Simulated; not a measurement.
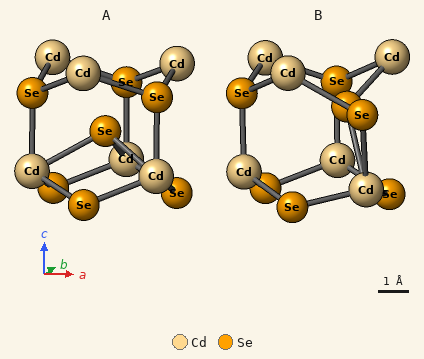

Two geometries of a defect cell of composition Cd48Se49 (cell charge +1), drawn at one scale. One is the start of a relaxation, the other its converged end. A ball-and-stick model of the atoms within 4.2 Å of the atom that moves most (axes of the cell of the calculation (origin shifted)), seen slightly off an axis.

All numbers below come from an electronic-structure code, DFT, PBEsol, PAW, plane waves. Settings: plane-wave cutoff 420 eV; k-point mesh 1 × 1 × 1; mesh shifted by (0.25, 0.25, 0.25); collinear spin; atoms relaxed in a fixed cell; force threshold 0.03 eV/Å; at most 80 steps.

Question: Which of the two is the end point?

Answer: Structure B is the relaxed one. A Se atom moves most: 1.52 Å along [3 −1 2]. Largest moves by element: Se 1.52 Å, Cd 0.45 Å. The lattice vectors keep their values. Among the contacts that change: Cd–Se 2.593 → 4.306 Å, Se–Se 3.302 → 4.818 Å, Cd–Se 2.818 → 4.093 Å, Cd–Se 2.803 → 3.849 Å. New near contacts form, among them: Cd–Se (3.31 → 2.65 Å). Near contacts open, among them: Cd–Se (2.59 → 4.31 Å), Cd–Se (2.80 → 3.85 Å), Cd–Se (2.82 → 4.09 Å). The energy falls by 1.899 eV per cell of the calculation in 14 geometry steps. The largest force component goes from 0.69 to 0.018 eV/Å. The program noted that the starting moments weren't kept.

Limits of the set-up: the cell is charged, on a uniform background, and energies carry no finite-size correction.

The PBEsol relaxation behind this (97 atoms in its input) took 46 s of wall time on one NVIDIA GB200 GPU, with 8 threads of Arm Neoverse V2. Command: `dft run in.yaml --threads 8 --pin off --max-ram 118750MiB --runs-dir r --events-out ev --progress --plain --backend cuda --devices 0, --max-vram 170GiB`. The host was shared, so the time is rough. The program was a development build.
